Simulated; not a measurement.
# Thickness series of a Cu/BN/Cu junction, part 3 of 7

How fast does the current through Cu/BN/Cu fall with each added layer? Both electrodes are Cu fcc(111); the barrier is BN zinc blende(111) (whole bilayers). In the first transport cell, after relaxation, the nearest pair of electrode and barrier is Cu–N at 1.99 Å, along the normal, at the lower face and Cu–B at 2.50 Å, at a slant, at the upper one. All share a net of side 2.567 Å, which strains the lower electrode by +0.0 % and the barrier by +0.0 %, against typed lattice constants near PBE's. The first steps treat the bulk electrodes alone.

PBE DFT, plane waves, PAW files (the session's first sound run).

So far. Step 3 (Relaxing the interfaces): The largest force component on a free atom ends at 0.015 eV/Å. The work functions of the outer faces are 4.81 and 4.79 eV.

## 4. T(E) of the junction

This step: PBE DFT, plane waves, PAW files; ballistic transmission by layer matching between semi-infinite leads.

System of this step: Cu/BN/Cu. The cell holds 24 atoms: 16 Cu, 4 N and 4 B. Cell: a = 2.567 Å, b = 2.567 Å, c = 54.131 Å, α = 90.0°, β = 90.0°, γ = 120.0°. Regions: left electrode, 8 atoms (8 Cu); barrier, 8 atoms (4 N and 4 B); right electrode, 8 atoms (8 Cu). Vacuum lies along c.

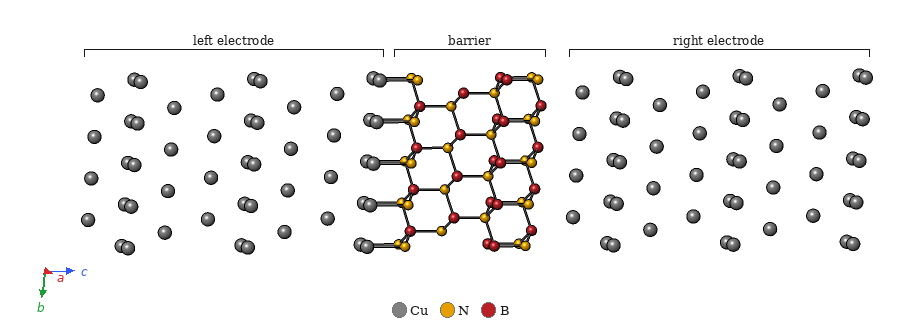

The cell of this step (copper grey, nitrogen orange, boron red). 1×4×1 cells are drawn. Some periodic images of atoms are drawn too.

The relaxed core is set between ideal electrode layers (this cell holds 8 atomic planes between the electrodes; where that differs from the relaxed slab, whole periods were copied in or cut out without a new relaxation), which the solver continues as semi-infinite leads. A wide energy window on a coarse mesh (18×18) shows where the Fermi level lies against the barrier's bands; the projected density of states shows how far the metals' states reach in.

input.yaml

```yaml
crystal:
  lattice:
    - [2.567, 0.0, 0.0]
    - [-1.2835, 2.2230872115, 0.0]
    - [0.0, 0.0, 54.1312362874]
  atoms:
    - { symbol: Cu, position: [0.66666667, 0.33333333, 0.1293153543] }
    - { symbol: Cu, position: [0.0, 0.0, 0.1680107154] }
    - { symbol: Cu, position: [0.33333333, 0.66666667, 0.2067060766] }
    - { symbol: Cu, position: [0.66666667, 0.33333333, 0.2454014377] }
    - { symbol: Cu, position: [0.0, 0.0, 0.2840967988] }
    - { symbol: Cu, position: [0.33333333, 0.66666667, 0.3227921599] }
    - { symbol: Cu, position: [0.66666667, 0.33333333, 0.3614875211] }
    - { symbol: Cu, position: [0.0, 0.0, 0.3996727724] }
    - { symbol: "N", position: [0.0, 0.0, 0.4364847124] }
    - { symbol: B, position: [0.33333333, 0.66666667, 0.4446116706] }
    - { symbol: "N", position: [0.33333333, 0.66666667, 0.4750684617] }
    - { symbol: B, position: [0.66666667, 0.33333333, 0.4839503403] }
    - { symbol: "N", position: [0.66666667, 0.33333333, 0.5139791634] }
    - { symbol: B, position: [0.0, 0.0, 0.5228953561] }
    - { symbol: "N", position: [0.0, 0.0, 0.5530572413] }
    - { symbol: B, position: [0.33333333, 0.66666667, 0.5620842735] }
    - { symbol: Cu, position: [0.66666667, 0.33333333, 0.5992587825] }
    - { symbol: Cu, position: [0.0, 0.0, 0.6385124789] }
    - { symbol: Cu, position: [0.33333333, 0.66666667, 0.6772078401] }
    - { symbol: Cu, position: [0.66666667, 0.33333333, 0.7159032012] }
    - { symbol: Cu, position: [0.0, 0.0, 0.7545985623] }
    - { symbol: Cu, position: [0.33333333, 0.66666667, 0.7932939234] }
    - { symbol: Cu, position: [0.66666667, 0.33333333, 0.8319892846] }
    - { symbol: Cu, position: [0.0, 0.0, 0.8706846457] }
kpoints:
  mp_grid: { grid: [12, 12, 1] }
scf:
  occupations: { method: fermi_dirac, width: 0.1 }
  max_iter: 150
hamiltonian:
  xc: pbe
output:
  transmission:
    kmesh: [18, 18]
    e_range: [-4, 2]
    de: 0.1
    leads: [[3, 4], [20, 21]]
  dos: { projected: true, e_range: [-6, 5], de: 0.05 }
  write_potential: true
  write_density: true
  volumetric_format: npy
  elf: true
```

On the command line:

```
dft run input.yaml --threads 4 --pin off --max-ram 12288MiB --backend cpu --events-out ev --progress --plain --runs-dir out
```

Numbers of over 12 decimals in the logs are rounded to 6 here.

What it wrote:

```text
[...]
Crystal: 24 atoms, lattice volume = 308.909 Å³
Basis set: ecut = 420 eV, 6187 PW (Γ)
Bands: 202, of which v1, the nominal top of the filled ones, is band 168 counted from 1 (167 counted from 0)
Symmetry: 6 space group operations
[...]
k-points: 19 of 144 (time reversal used)
[...]
SCF iter   1: F=—  HF=-108168.874658 eV  |F-HF|=—  |Δ(HF+E_count)|=         —  Δρ=1.11e-2  dr2=1.68e1  ethr=1.77e-3  ⟨swp⟩=6.0  Hψ=14321  notcnv=0  defer=224
[...]
SCF iter  15: F=-108168.614391 eV  HF=-108168.614391 eV  |F-HF|=1.28e-8  |Δ(HF+E_count)|=   1.68e-8  Δρ=1.69e-6  dr2=1.24e-8  ethr=2.98e-11  ⟨swp⟩=2.2  Hψ=10135  notcnv=0
SCF 1 converged in 15 iterations: F = -108168.614391 eV  dr2 = 1.24e-8
[...]
transmission: 176 of 1702 steps passed
transmission: 344 of 1702 steps passed
[...]
transmission: 1702 of 1702 steps passed
WARN: The output density's exchange-correlation potential varies sharply where the density is thin. Do not read a vacuum level from v_tot or v_xc, or from such a field of the output density. On a cell that repeats whose density bears no net charge and no dipole along the vacuum's axis use v_es (v_loc + v_h of the components); under efield.dipole_correction with no amplitude use v_es + v_field, which holds any externa [...]
SCF converged after 15 iterations
Free energy (F): -108168.614391 eV
[...]
Internal energy: -108168.412018 eV  (E = F + TS)
E sigma→0 (E₀):  -108168.513205 eV
Entropy (-TS):   -0.202373 eV (-8.432 meV/atom)
Fermi energy:    10.991502 eV
[...]
--- Band table (eV; the first three rows and the last of 19) ---
  k-point 0: bands = [... 164 lower, 9.3517, 9.4095, 9.4095, 9.4416, 9.4416, 9.4550, 9.4550, 9.5660, ... 30 higher]
  k-point 1: bands = [... 164 lower, 9.3562, 9.3747, 9.4202, 9.4456, 9.4703, 9.6861, 9.9066, 10.0195, ... 30 higher]
  k-point 2: bands = [... 164 lower, 9.3662, 9.4277, 9.4562, 9.4635, 9.7149, 9.8545, 9.8940, 10.3126, ... 30 higher]
  k-point 18: bands = [... 164 lower, 14.2833, 14.2898, 14.3253, 14.4137, 14.4178, 14.4202, 14.4401, 14.6488, ... 30 higher]
--- Transmission ---
  basis      : 55 plane waves across, 46 finite elements along
  points     : 37, standing for a mesh of 18 x 18
  energies   : 61 from -4.000000 to 2.000000 eV about the Fermi level, 0.100000 eV apart; the leads are filled to 0.000000 eV, and channels, transmission and decay are at 0.000000 eV
  crystal 0  : Cu1, at the sites [3, 4], period 2.0946 Å, over 14.66 Å; its Hamiltonian steps by up to 25.4 meV: too much for a lead, lay more layers or, if its atoms are ordered, name the step of that order
    offset         : up to 0.0000 Å between an atom of the period and one for which it stands
    channels       : 8.055556e-1 a spin
    conductance    : none, the energies end too early or step too widely for 300 K: set another output.transmission.e_range or a lower de, or, where they end at an eighth of basis.ecutwfc, a higher one
    slowest decay  : 0.0854 /Å at (0.4444, 0.1111)
[...]
channels       : 8.055556e-1 a spin
[...]
slowest decay  : 0.1043 /Å at (0.4444, 0.1111)
  junction   : crystal 0 to crystal 1, 13.63 to 39.10 Å
    transmission   : 2.673674e-2 a spin
[...]
```

Elapsed: 1.8 min, on 4 threads of Arm Neoverse V2, shared host; peak memory 2.3 GiB.

In the SCF lines HF is the Harris–Foulkes energy and dr2 the Hartree energy of the density residual, in eV; the loop may stop once dr2 is under the threshold and the program's other checks hold. Hψ counts applications of the Hamiltonian.

Numbers from this step:

```
free energy                                         : -108168.6144 eV
Fermi energy                                        : 10.99 eV
level to which the leads are filled                 : 0 eV from the Fermi level
transmission at the Fermi level (a spin, zone mean) : 0.02674
channels of the lower lead                          : 0.8056
channels of the upper lead                          : 0.8056
potential step in the lower lead                    : 25.4 meV
potential step in the upper lead                    : 23.3 meV
```

One spin. Table of transmission, zone mean by energy, zero at the Fermi level:

```
energy (eV)  transmission, zone mean
    -4.0000                    0.258
    -3.8000                    0.207
    -3.7000                    0.217
    -3.5000                    0.148
    -3.3000                    0.274
    -3.2000                    0.282
    -3.0000                    0.232
    -2.9000                    0.403
    -2.8000                    0.278
    -2.5000                    0.176
    -2.3000                    0.233
    -2.0000                    0.197
    -1.8000                    0.220
    -1.5000                    0.144
    -1.3000                    0.133
    -1.0000                    0.106
    -0.8000                   0.0812
    -0.5000                   0.0591
    -0.3000                   0.0428
     0.0000                   0.0267
     0.2000                   0.0172
     0.5000                  0.00809
     0.7000                  0.00534
     1.0000                  0.00217
     1.2000                  0.00146
     1.5000                  0.00105
     1.7000                   9.6e-4
     2.0000                  0.00171
```

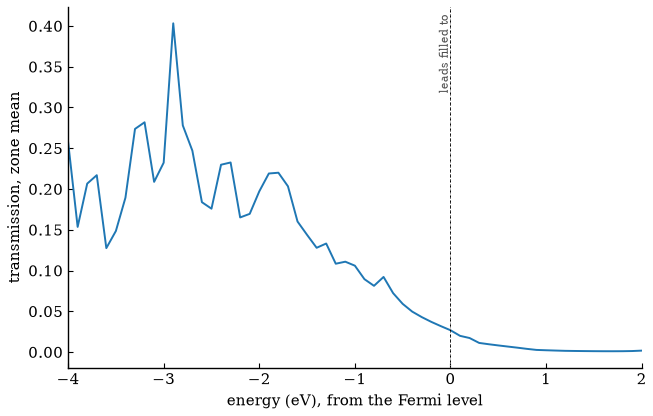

Transmission, zone mean, plotted against energy.

One spin. Table of open channels, zone mean by energy, zero at the Fermi level:

```
energy (eV)  lower lead  upper lead
     -4.000        1.03        1.06
     -3.500        1.06       0.991
     -3.000        1.79        1.66
     -2.500        1.49        1.53
     -2.000        1.61        1.61
     -1.500       0.966        1.06
     -1.000       0.623       0.614
     -0.500       0.694       0.713
      0.000       0.806       0.806
      0.500       0.787       0.787
      1.000       0.843       0.843
      1.500       0.815       0.815
      2.000       0.815       0.815
```

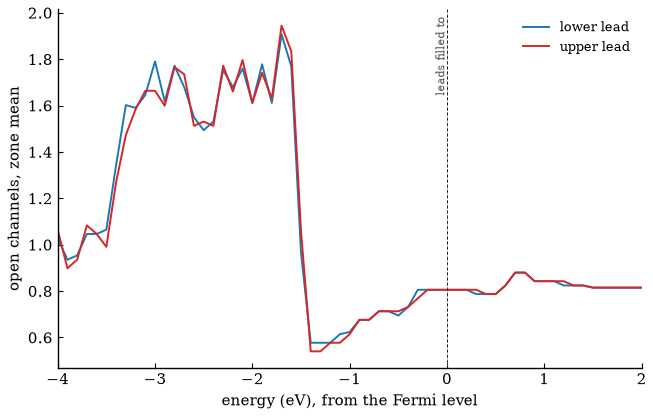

Open channels, zone mean against energy.

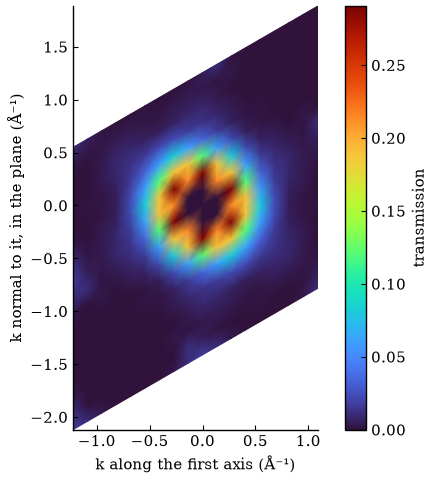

Transmission over k1 and k2. At 0.0000 eV from the Fermi level.

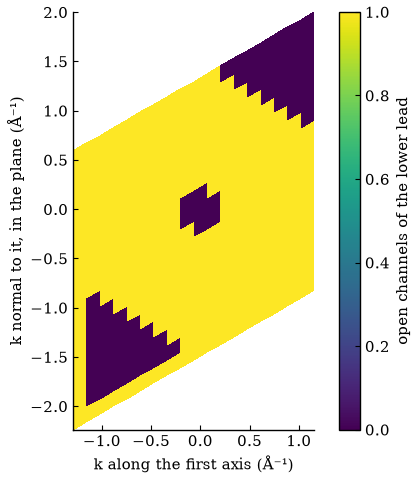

Open channels of the lower lead over k1 and k2. At 0.0000 eV from the Fermi level.

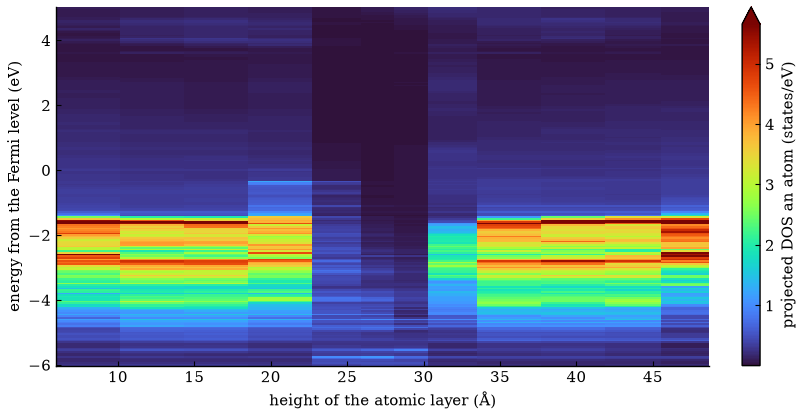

Projected DOS an atom over height of the atomic layer and energy from the Fermi level. Layers: Cu Cu Cu Cu Cu Cu Cu Cu BN N B N B N B Cu Cu Cu Cu Cu Cu Cu Cu; projections on atoms miss part of the total, and the computed bands can run out at the top of the range; a column is the mean of 2 neighbouring layers, the last of those left over.

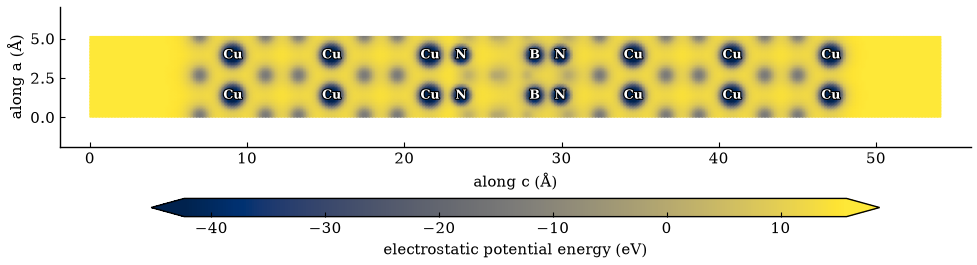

Electrostatic potential energy in the ca plane at fractional y = 0.000, with atoms of Cu and N and B within 0.2 Å of it. With pseudopotentials it is smooth inside the atoms' cores, unlike the true potential. The map starts off the cell's origin, so that atoms lie inside it.

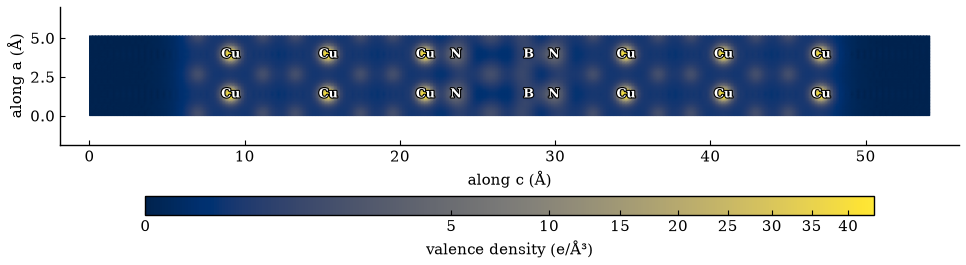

Valence density in the ca plane at fractional y = 0.000, with atoms of Cu and N and B within 0.2 Å of it. It is the smooth field of the valence electrons, not physical close to the nuclei. The map starts off the cell's origin, so that atoms lie inside it. The colour scale is stretched toward low values.

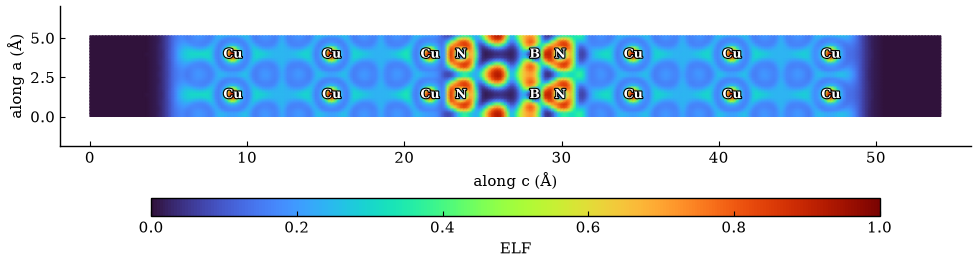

ELF in the ca plane at fractional y = 0.000, with atoms of Cu and N and B within 0.2 Å of it. It is the smooth field of the valence electrons, not physical close to the nuclei. The map starts off the cell's origin, so that atoms lie inside it.

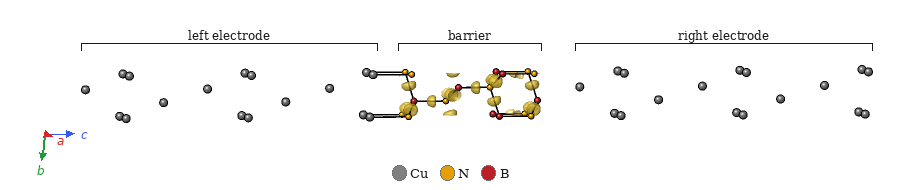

Surface of ELF = 0.85.

At the Fermi level the transmission is 0.027, as a zone mean for one spin on this coarse mesh. At the Fermi level the layers of this cell's barrier hold from 0.0086 to 0.30 states an eV and atom. In the worse lead the potential repeats within 25.4 meV, which the program flags as too much for a lead, so G carries that doubt.

(Part 3 of 7 ends here.)

[Logs are printed without paths, hosts, clocks, repeated set-up lines and the standing remarks that a program may print on its own settings, such as how far it seeks lower states.]

[Hosts, paths, dates, database ids (printed as entryN), source tags and the programs' standing remarks are cut or masked in the printed files.]
